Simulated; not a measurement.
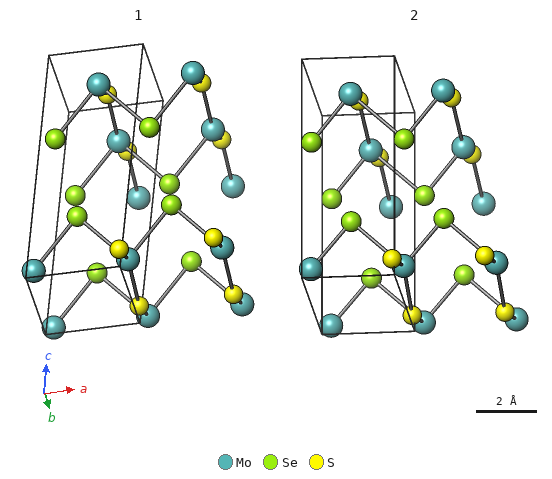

Two geometries of solid MoSeS (built on the AlClO-59 type type), drawn at one scale. One is the start of a relaxation, the other its converged end. Style: ball-and-stick. Shown: the cell of the calculation, repeated 2 × 2 × 1 with one cell outlined, from a free direction.

These are results of DFT, PBEsol, plane waves, PAW, not measurements. (plane-wave cutoff 420 eV; k-point mesh 6 × 4 × 2; occupations fermi dirac; smearing width 0.05 eV; no spin polarisation; cell and atoms relaxed; force threshold 0.01 eV/Å; at most 120 steps)

Question: Which one is relaxed?

Answer: Structure 1 is the relaxed one. Case: shaken. The atom that moves furthest relative to the cell is a Se atom (0.29 Å in a general direction near [−3 1 0]). Largest moves by element: Se 0.29 Å, S 0.18 Å, Mo 0.18 Å. Cell: a 3.155 → 3.215 Å (+1.9 %), b 4.624 → 4.626 Å (0.0 %), c 8.109 → 8.226 Å (+1.4 %), β 91.6° → 80.7°, γ 89.8° → 90.0°. Volume +2.1 %. Near-neighbour distances that change, for instance: Se–Se 3.413 → 2.988 Å, S–S 2.773 → 3.086 Å, Mo–Se 2.138 → 2.418 Å, Mo–S 2.613 → 2.411 Å. Bond angles that change, for instance: Se–Mo–S 170.7° → 177.8°, S–Mo–S 70.5° → 77.3°, Se–Mo–S 172.7° → 178.4°. The space group (tolerance 0.01 Å) goes from P1 (No. 1) to P2_1/m (No. 11). Over 8 accepted moves (10 points after the start) the energy falls by 316 meV per atom. Largest force component: 4.4 eV/Å at the start, 0.0084 eV/Å at the end. The pressure goes from 13.11 to 0.01 GPa. At 2 points the geometry stayed and the basis and grid were re-selected for the new cell (energy shift of 0.3 meV per atom at most each time). The run took 54 s on 2 threads of Arm Neoverse V2, on a shared host, peak memory 0.43 GiB.

Limits of the set-up: the k-point mesh is coarse for a cell with partly filled bands; layers or molecules are held without a dispersion correction, so any spacing between them is unreliable.
